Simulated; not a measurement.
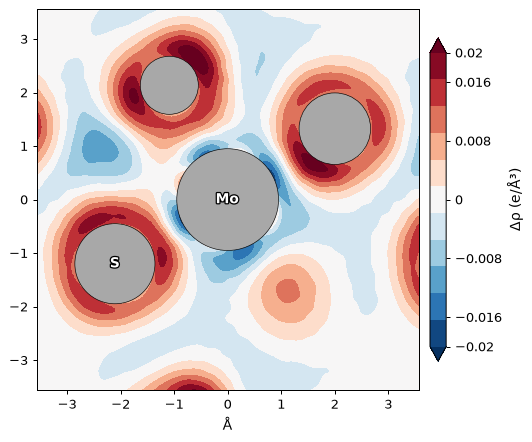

Mo3S4. Difference of the valence pseudo-densities of two functionals at the same geometry, on the (010) plane of the calculation cell: one of LDA and r2SCAN less the other.

Both computed with an electronic-structure code (plane waves, PAW), on the same k-point mesh. Grey discs cover the atomic cores.

```
CELL_PARAMETERS angstrom
4.60000 2.65581 3.62667
-4.60000 2.65581 3.62667
0.00000 -5.31162 3.62667
ATOMIC_POSITIONS crystal
Mo 0.21195 0.40548 0.55092
Mo 0.55092 0.21195 0.40548
Mo 0.40548 0.55092 0.21195
Mo 0.78805 0.59452 0.44908
Mo 0.44908 0.78805 0.59452
Mo 0.59452 0.44908 0.78805
S 0.21936 0.21936 0.21936
S 0.78064 0.78064 0.78064
S 0.38722 0.13177 0.73567
S 0.73567 0.38722 0.13177
S 0.13177 0.73567 0.38722
S 0.61278 0.86823 0.26433
S 0.26433 0.61278 0.86823
S 0.86823 0.26433 0.61278
```

**Which was subtracted from which, and what does the map show?**

It is r2SCAN less LDA. Against LDA, r2SCAN gives less density around Mo (−0.006 e/Å³ on average at 1.1 Å from the nucleus) and more density around S (+0.014 e/Å³ on average at 0.9 Å from the nucleus).

Time and hardware: of two timed runs behind this (inputs of 14 atoms), the shorter took 29 s of wall time and the longer 55 s, on 4 threads of Intel Xeon Platinum 8259CL (Skylake/Cascade Lake). The hosts were shared, so the times are rough. The program was a development build.
